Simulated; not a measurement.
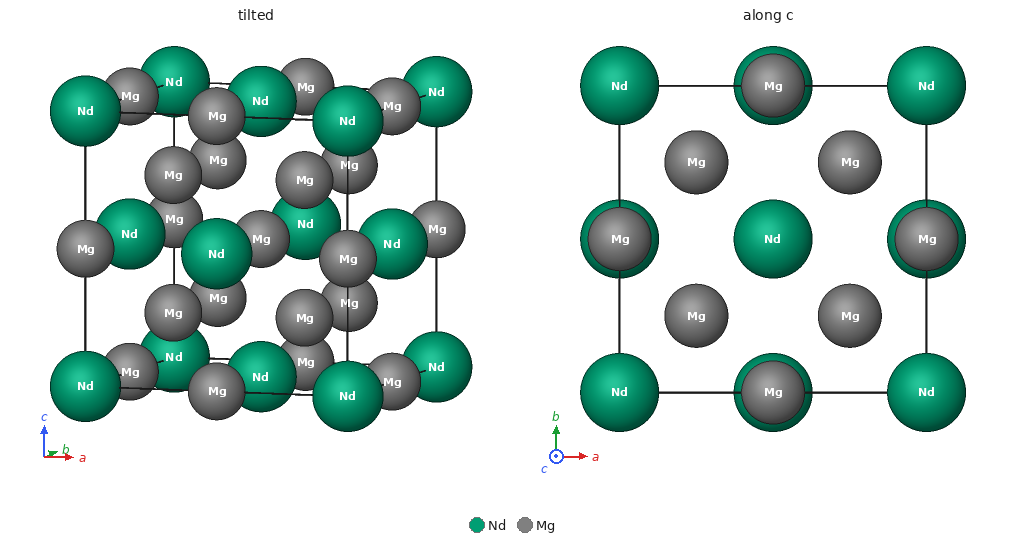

The image is a spheres-only drawing of a crystal, viewed slightly off an axis and along the c axis. The conventional unit cell is outlined; an atom on or near a face, edge or corner is repeated at each equivalent position.

The box has a = 7.40 Å, b = 7.40 Å, c = 7.40 Å, α = 90.00°, β = 90.00°, γ = 90.00°.

### Read off the composition.

NdMg$_{3}$. The cell holds 4 Nd, 12 Mg, counting shared atoms by their share.

### Lattice type?

Face-centred cubic.

### What is the Hermann-Mauguin symbol of the space group?

Fm-3m (No. 225), with Nd on 4a, Mg on 4b and Mg on 8c.

### Which textbook structure type do you recognise?

D0₃ (BiF₃ or Fe₃Al type).

The structure comes from a structure type known for this compound. The cell was then set to another volume. A calculation with the program used it as input.

Time and hardware: a run of the PBEsol single point behind this (4 atoms in its input) needed 79 s of wall time on 4 threads (processor not recorded). The program was a development build.
